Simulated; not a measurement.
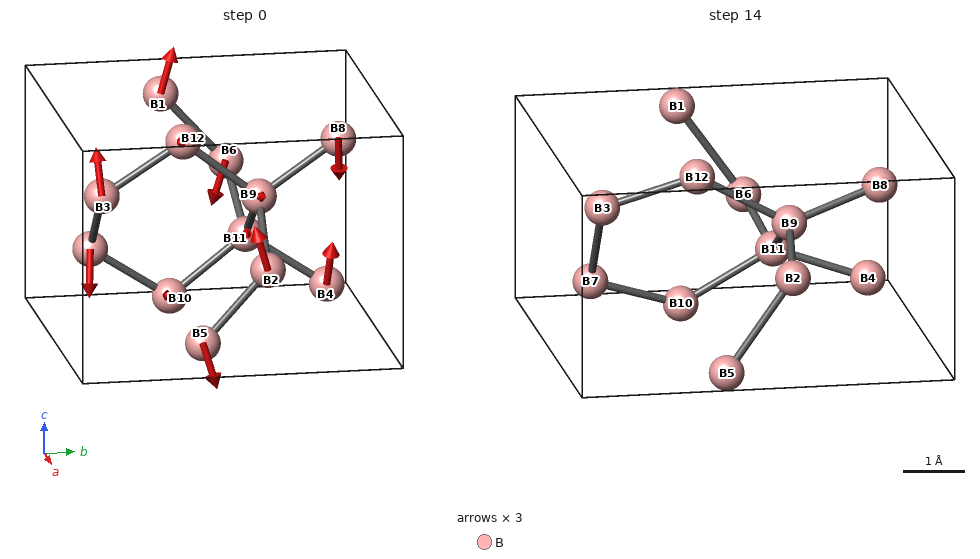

The structure of solid B (a generated structure, set up in P4_322) (coarse preliminary run) before (left) and after (right) a relaxation, at one scale. The red arrows give the displacements (the part carried along by the change of the cell is left out), 3 times their true length.

A ball-and-stick model of the cell of the calculation, seen slightly off an axis.

These are results of DFT PBE, scalar-relativistic, plane waves, PAW, not measurements. Set-up: plane-wave cutoff 420 eV; k-point mesh 4 × 4 × 4; occupations gaussian; smearing width 0.1 eV; no spin polarisation; cell and atoms relaxed; force threshold 0.04 eV/Å; at most 70 steps.

Describe what moved and what it gained.

Over 10 accepted moves (14 points after the start) the energy falls by 402 meV per atom. Largest force component: 0.97 eV/Å at the start, 0.019 eV/Å at the end. The pressure goes from 28.73 to 0.11 GPa. The line search rejected the trial steps at points 7, 10 of the run, counted from 0. The SCF was repeated twice at an unchanged geometry on a basis and grid sized afresh for the cell, which shifted the energy by 12.8 meV per atom at most. The largest moves relative to the cell, 0.27 Å, are those of 8 atoms (B1, B2, B3, B4 and others). B5 goes roughly along [0 1 −3]. Cell: a = b 5.356 → 6.228 Å (+16.3 %), c 3.971 → 3.451 Å (−13.1 %). Volume +17.5 %. Among the contacts that change: B1–B6 2.979 → 2.192 Å, B1–B6 (another image) 1.617 → 1.915 Å, B10–B11 1.609 → 1.767 Å, B1–B10 1.615 → 1.644 Å. Bond angles that change, for instance: B8–B3–B12 117.1° → 154.6°, B2–B9–B11 108.3° → 131.9°, B7–B3–B8 111.3° → 94.8°. The space group stays P4_322 (No. 95).

Limits of the set-up: the k-point mesh may be coarse for a cell with partly filled bands.

Cost: the PBE cell relaxation behind this (12 atoms in its input) took 2.8 min of wall time on one thread of Intel Xeon at 2.5 GHz (Skylake/Cascade Lake), with a peak memory of 0.37 GiB. Command: `dft run input.yaml --threads 1 --pin off --max-ram 2560MiB --backend cpu --events-out ev --progress --plain --runs-dir out`. The host was shared, and the program was a development build.
